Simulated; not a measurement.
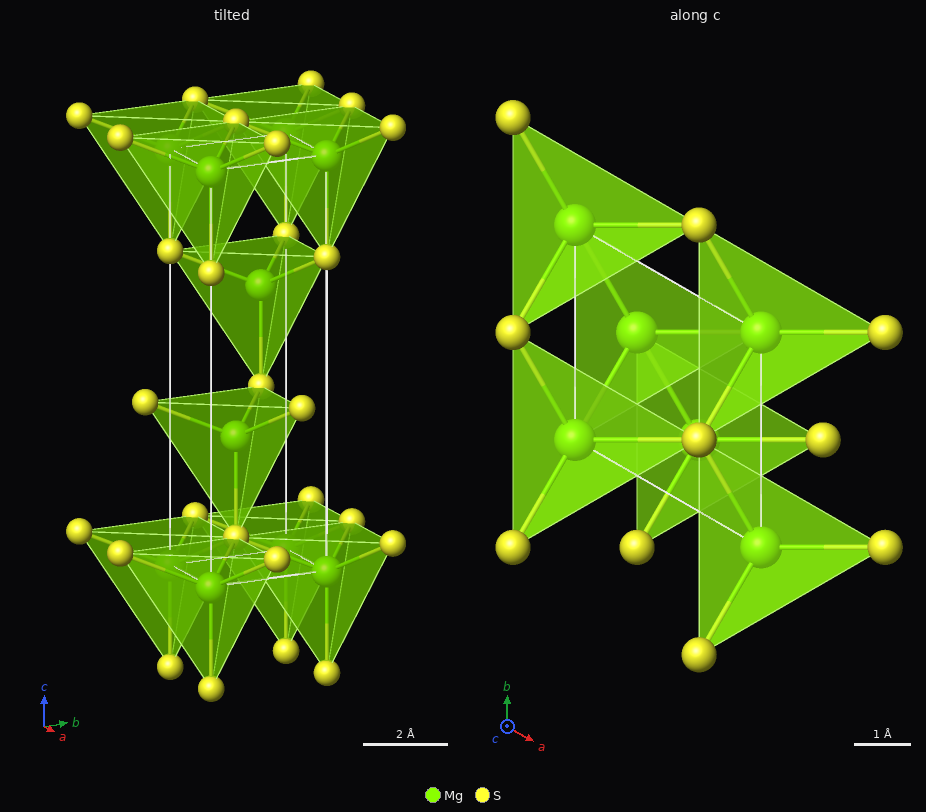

We look at a polyhedral model of the crystal slightly off an axis and along the c axis. The frame is the conventional unit cell; atoms at its boundary are shown with their periodic copies. Some neighbours outside the box are added.

MgS, space group R3m (No. 160), a = 3.883 Å, b = 3.883 Å, c = 10.028 Å, α = 90.00°, β = 90.00°, γ = 120.00°. The cell started as a structure type filled with these elements by a generator (whether the compound takes this form wasn't checked). The cell was then strained or its atoms displaced on purpose. A calculation with the program used it as input.

This one geometry was computed with an electronic-structure code (DFT, plane waves, PAW) at three levels of theory: PBE, HSE06 and r2SCAN. It was relaxed with r2SCAN and then strained.

> How does the band gap change with the level of theory?

PBE: a gap of 3.48 eV, direct; r2SCAN: a gap of 4.13 eV, indirect; HSE06: a gap of 4.55 eV, direct.

> Collect the results in a table.

| level | cutoff (eV) | k-mesh of the run's cell | gap (eV) | pressure (GPa) |
| --- | --- | --- | --- | --- |
| PBE | 420 | 8×8×8 | 3.48 | 3.5 |
| HSE06 | 420 | 6×6×6 | 4.55 | 2.4 |
| r2SCAN | 500 | 8×8×8 | 4.13 | 2.4 |

Gaps are taken on the k-mesh, the band path or extra points of each run.

Wall-clock times with 2 atoms in the input: PBE single point, 1.3 s on 2 threads; r2SCAN single point, 3 s on 2 threads; HSE06 single point, 45 s on one NVIDIA H100 GPU, with 2 threads. They ran on 2 threads of AMD EPYC 7R13 (Zen 3), plus one NVIDIA H100 GPU for one of the runs. This isn't a like-for-like benchmark. The hosts were shared, so the times are rough. The program was a development build.
